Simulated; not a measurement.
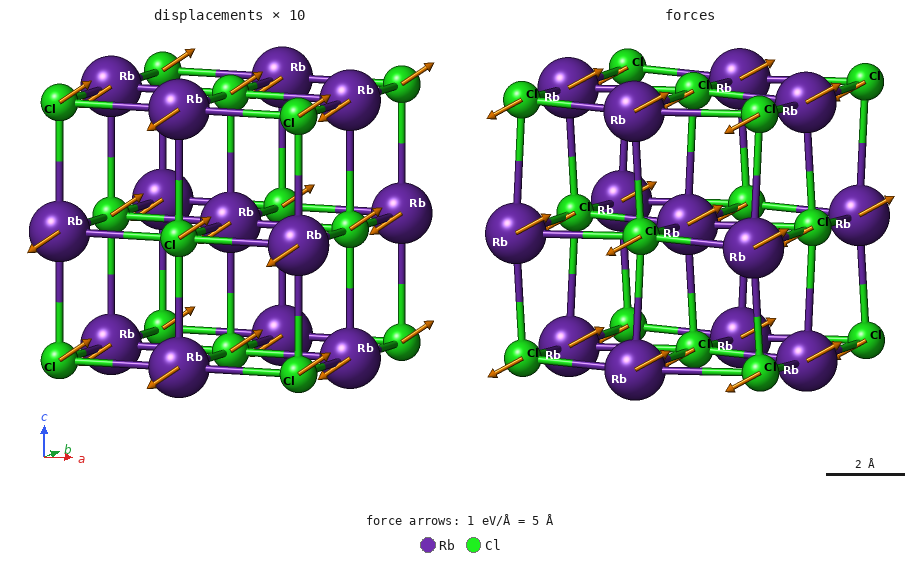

Left: crystalline RbCl (built on the rocksalt type), with orange arrows for the displacements applied to it (without the part that the change of the cell carries along). Right: the displaced structure with the computed forces. Besides, the cell is strained by +0.9 % along [1 2 0], +0.3 % roughly along [−1 1 3], −1.4 % along [3 −1 1] (volume −0.2 %). The picture is a ball-and-stick view of the conventional cell (4 times the calculation's cell), seen slightly off an axis. Lengths and directions refer to the drawn axes.

The calculation used DFT PBE, scalar-relativistic, plane waves, PAW. Set-up: plane-wave cutoff 420 eV; k-point mesh 10 × 10 × 10; occupations gaussian; smearing width 0.05 eV; no spin polarisation.

Question: Describe the distortion and the response.

Answer: Atoms are displaced by 0.10 Å relative to the cell: Cl 0.10 Å along [3 2 2], Rb 0.10 Å along [−3 −2 −2]. No relaxation follows. Some distances before and after: Cl–Rb 3.349 → 3.179 to 3.468 Å. The space group (tolerance 0.01 Å) goes from Fm-3m (No. 225) to P1 (No. 1). Energy change: +11.0 meV per atom. Pressure: 0.0 GPa before, 0.2 GPa after. The principal stresses (compression positive) are 0.6 GPa roughly along [3 −1 0], 0.1 GPa along [0 −1 3], −0.1 GPa roughly along [1 3 1]. The largest forces, 0.21 eV/Å, act on Rb and Cl; on the Cl atom it points along [−2 −1 −1]. The forces point straight back along the displacements (cosine −0.99). The gap on the k-mesh stays at 4.84 eV.

Wall time of the runs with 2 atoms in the input: PBE elastic-constant run, 16 s; PBE single point, 23 s. They ran on 2 threads of Arm Neoverse V1. Launch command: `dft run input.yaml --threads 2 --pin off --max-ram 2662MiB --backend cpu --events-out ev --progress --plain --runs-dir out`. Each time covers all that its run computed. The hosts were shared, so the times are rough. The program was a development build.
